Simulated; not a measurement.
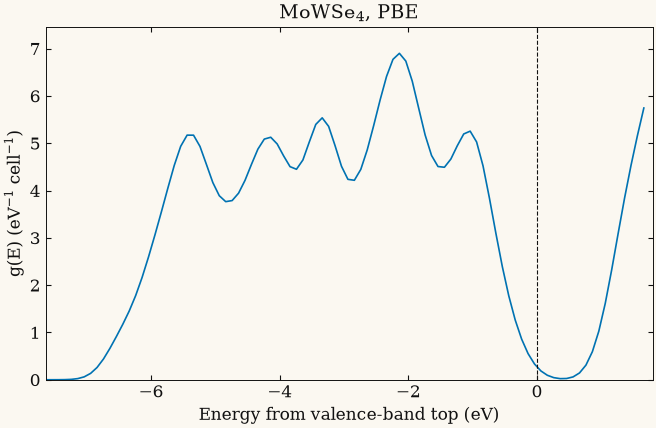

Density of states. Energies are counted from the top of the valence band. The DOS curve is built from the levels of the k mesh with Gaussians 0.55 eV wide, which also blur the band edges; ripples of that width can come from the mesh.

The material is MoWSe$_{4}$, space group P-6m2 (No. 187), 6 atoms in the cell, relaxed with r2SCAN+rVV10; a = 3.302 Å, c = 13.122 Å (hexagonal axes).

Computed with an electronic-structure code: PBE, built-in PAW set, no spin polarisation, no spin-orbit coupling, 12×12×2 k mesh, 420 eV cutoff.

Is there a gap at the Fermi level, and how wide?

Answer. There is a gap; over the k points computed it is 0.96 eV (indirect; the smallest direct gap on the k mesh is 1.27 eV).

Where is the tallest peak of the filled states in the window?

Answer. Within the window shown, the tallest peak of the filled states lies 2.1 eV under the valence-band top, at about 6.9 states per eV and cell.

Spin-orbit coupling is left out, which matters for W, Mo and Se. LDA, GGA and most meta-GGA functionals understate gaps. The cell was built by a generator and needn't be a form met in nature.

The PBE band structure behind this (6 atoms in its input) took 20 s of wall time on 4 threads of Intel Xeon at 2.5 GHz (Skylake/Cascade Lake). The command was `dft run input.yaml --threads 4 --pin off --max-ram 6451MiB --backend cpu --events-out ev --progress --plain --runs-dir out`. The host was shared, so the time is rough. The program was a development build.
